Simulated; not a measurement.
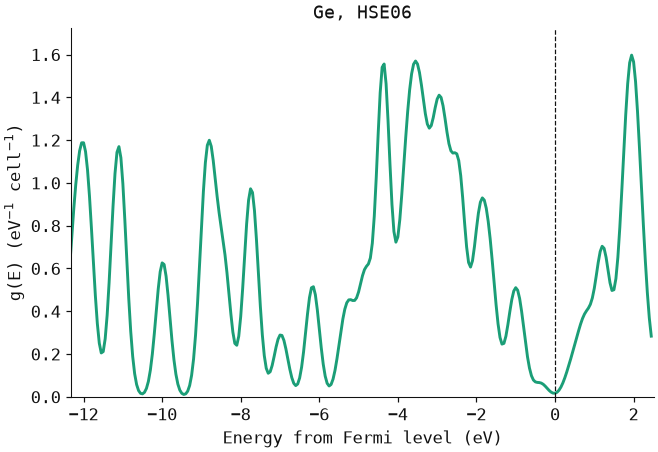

Density of states. Energies are counted from the Fermi level. The curve is built from the levels of the k mesh with Gaussians 0.4 eV wide, which also blur the band edges.

Structure: Ge, space group Imma, 2 atoms in the cell, diamond type, shear (xy) strain +1.5%; a = 4.01 Å, b = 4.01 Å, c = 4.04 Å, α = 59.76°, β = 59.76°, γ = 59.51°.

Level of theory: DFT, HSE06, plane waves, PAW, no spin polarisation, 6×6×6 k mesh.

**Metal or insulator, going by the density of states?**

There is a gap; over the k points computed it is 0.63 eV (indirect; the smallest direct gap is 0.71 eV).

Cost: the HSE06 single point behind this (2 atoms in its input) took 88 s of wall time on 4 threads (processor not recorded). The program was a development build.
